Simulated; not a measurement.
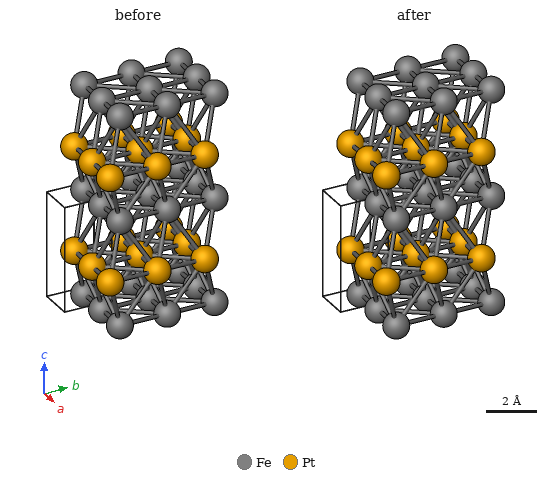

The structure of solid FePt (a generated structure, set up in P-6m2) (coarse preliminary run) before (left) and after (right) a relaxation, at one scale.

A ball-and-stick model of the cell of the calculation, repeated 3 × 3 × 2 with one cell outlined, seen slightly off an axis.

These are results of DFT PBE, scalar-relativistic, plane waves, PAW, not measurements. (plane-wave cutoff 420 eV; k-point mesh 6 × 6 × 4; occupations gaussian; smearing width 0.1 eV; collinear spin; cell and atoms relaxed; force threshold 0.04 eV/Å; at most 70 steps)

**Summarise the run.**

No atom moves by more than 0.005 Å relative to the cell. The drawn cell changes as follows: a = b 2.706 → 2.718 Å (+0.4 %), c 4.326 → 4.401 Å (+1.7 %); the volume changes by +2.6 %. Some distances before and after: Fe–Pt 2.668 → 2.703 Å, Pt–Pt 2.706 → 2.718 Å, Fe–Fe 2.706 → 2.718 Å. The space group stays P-6m2 (No. 187). Over 2 accepted moves (3 points after the start) the energy falls by 13.8 meV per cell of the calculation. All forces vanish by symmetry, so only the cell relaxes. The pressure goes from 5.25 to −0.16 GPa. At 1 point the geometry stayed and the basis and grid were re-selected for the new cell (energy shift of 0.3 meV per cell of the calculation at most each time).

Limits of the set-up: the k-point mesh is coarse for a cell with partly filled bands.

Run time: the PBE cell relaxation behind this (2 atoms in its input) took 7.7 s of wall time on one thread of Intel Xeon Platinum 8488C (Sapphire Rapids), with a peak memory of 0.37 GiB. Launch command: `dft run input.yaml --threads 1 --pin off --max-ram 2560MiB --backend cpu --events-out ev --progress --plain --runs-dir out`. The host was shared, and the program was a development build.
